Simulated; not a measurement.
**Single-point calculation, with input and output: RbGdS2 (part 1 of 4)**

The run: single-point calculation of RbGdS2 (slab, 8 atoms in the cell). Method and program: DFT PBE, scalar-relativistic, plane waves, PAW, spin-polarised.

It belongs to a series of runs on one base structure; here: k mesh: [4, 4, 1]. Figures and captions count atoms from 1; the log counts them from 0 in places.

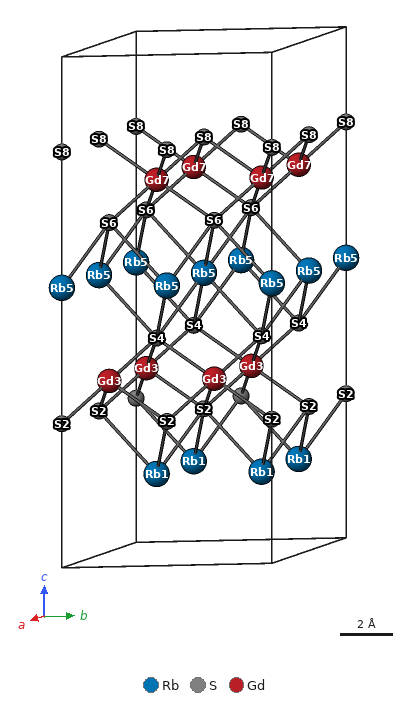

The structure as given in the input (ball-and-stick view of the 2 × 2 repeat of the cell, with the vacuum cut short, seen slightly off an axis; atoms are numbered from 1 in the order of the input). An atom can appear more than once, as a periodic image. Near neighbours in the periodic cell (some may lie outside the picture): Rb has 3 S at 3.35 Å; S has 3 Gd at 2.81 Å and 3 Rb at 3.35 Å; Gd has 6 S at 2.81 Å; Rb has 6 S at 3.35 Å; S has 3 Gd at 2.81 Å.

Key numbers:

```json
{"quantity": "outcome", "value": "converged"}
{"quantity": "electrons treated", "value": "78"}
{"quantity": "free energy", "value": "−28820.2060 eV"}
{"quantity": "work function, top face", "value": "7.10 eV"}
{"quantity": "work function, bottom face", "value": "2.90 eV"}
{"quantity": "Fermi energy", "value": "1.837 eV"}
{"quantity": "gap on the k-point mesh", "value": "none (metallic)"}
{"quantity": "net moment of the cell", "value": "13.24 μB"}
{"quantity": "integrated absolute moment", "value": "14.71 μB"}
{"quantity": "work function (upper face)", "value": "7.10 eV"}
{"quantity": "largest force (length of the vector)", "value": "1.071 eV/Å"}
{"quantity": "hardware", "value": "2 threads of AMD EPYC (Zen 5), 16 GiB of memory available, shared host"}
{"quantity": "wall time", "value": "32 s (CPU time 61 s)"}
{"quantity": "peak memory", "value": "0.93 GiB"}
```

Remarks:

The electronic state found may not be the lowest one. Notes on the run: the density in the vacuum is higher than it should be, so vacuum levels may be off.

The input:
```yaml
crystal:
  lattice:
    - [4.1317386024, 0.0, 0.0]
    - [-2.0658693012, 3.5781905914, 0.0]
    - [0.0, 0.0, 27.9905317946]
  atoms:
    - { symbol: Rb, position: [0.3333333333, 0.6666666667, 0.2679477494] }
    - { symbol: S, position: [0.0, 0.0, 0.352150698] }
    - { symbol: Gd, position: [0.6666666667, 0.3333333333, 0.4050246119], spin: 7.59 }
    - { symbol: S, position: [0.3333333333, 0.6666666667, 0.4578985257] }
    - { symbol: Rb, position: [0.0, 0.0, 0.5421014743] }
    - { symbol: S, position: [0.6666666667, 0.3333333333, 0.6263044228] }
    - { symbol: Gd, position: [0.3333333333, 0.6666666667, 0.6791783367], spin: 7.59 }
    - { symbol: S, position: [0.0, 0.0, 0.7320522506] }
basis:
  ecutwfc: 420
kpoints:
  mp_grid: { grid: [4, 4, 1] }
hamiltonian:
  xc: pbe
scf:
  occupations: { method: gaussian, width: 0.05 }
  lower_state_search: "off"
output:
  forces: true
  stress: true
  eigenvalues: true
  populations: true
magnetization:
  spin_polarized: true
efield:
  axis: 3
  dipole_correction: true
  ramp_width: 0.04
```

Launch command:
```bash
dft run input.yaml --threads 2 --pin off --max-ram 5632MiB --backend cpu --events-out ev --progress --plain --runs-dir out
```

Output:
```
Gd: projections on atomic orbitals take those of the free atom [Kr 4d10] 4f7 5s2 5p6 5d1 6s2, of charge +0.00 (hamiltonian.pseudopotentials.projection_atoms); the dataset's partial waves leave at most 2.5e-4 of an orbital's norm unspanned inside its sphere
Engine: dft, x86_64-unknown-linux-gnu
Pseudopotentials: kind: paw
Pseudopotential: Rb, paw, valence charge 9, recommended cutoff 420 eV (normal), Rb.paw
Pseudopotential: S, paw, valence charge 6, recommended cutoff 420 eV (normal), S.paw
Pseudopotential: Gd, paw, valence charge 18, recommended cutoff 420 eV (normal), Gd.paw
Functional definition: PBE
  parameter kappa = 0.804
  parameter beta = 0.06672455060314922
  exchange = pbe_x(kappa = kappa, mu = beta*pi^2/3)
  correlation = pbe_c(beta = beta)
Crystal: 8 atoms, lattice volume = 413.816 Å³
Basis set: ecut = 420 eV, 8013 PW (Γ), exchange–correlation on 60×60×384 points (8 copies of the dense FFT grid, shifted against one another)
Bands: 56, of which v1, the nominal top of the filled ones, is band 39 counted from 1 (38 counted from 0)
Symmetry: 6 space group operations
k-points: 4 of 16 (time reversal used)
Non-local potential: Rb, projectors of the file, l = 0: 3, l = 1: 2, l = 2: 2
Non-local potential: S, projectors of the file, l = 0: 2, l = 1: 2, l = 2: 2
Non-local potential: Gd, projectors of the file, l = 0: 3, l = 1: 2, l = 2: 2, l = 3: 3
PAW form: soft (Blöchl's): semilocal exchange-correlation on the pseudo side does not see the compensation charge
PAW one-centre angular grid: Rb, 110 points (default); XC on 64 Gauss nodes
PAW one-centre angular grid: S, 110 points (default); XC on 64 Gauss nodes
PAW one-centre angular grid: Gd, 590 points (default); XC on 64 Gauss nodes
Initial density: superposition of atomic densities (neutral atoms: chi_scale 0, normalization atom)
Starting moments: Σ|m| = 15.18 μB on 2 of 8 sites
Initial wavefunctions: pseudopotential atomic-orbital guess
Functional: x = pbe(κ = 0.804, μ = 0.2195149727645171), c = pbe(β = 0.06672455060314922)
```
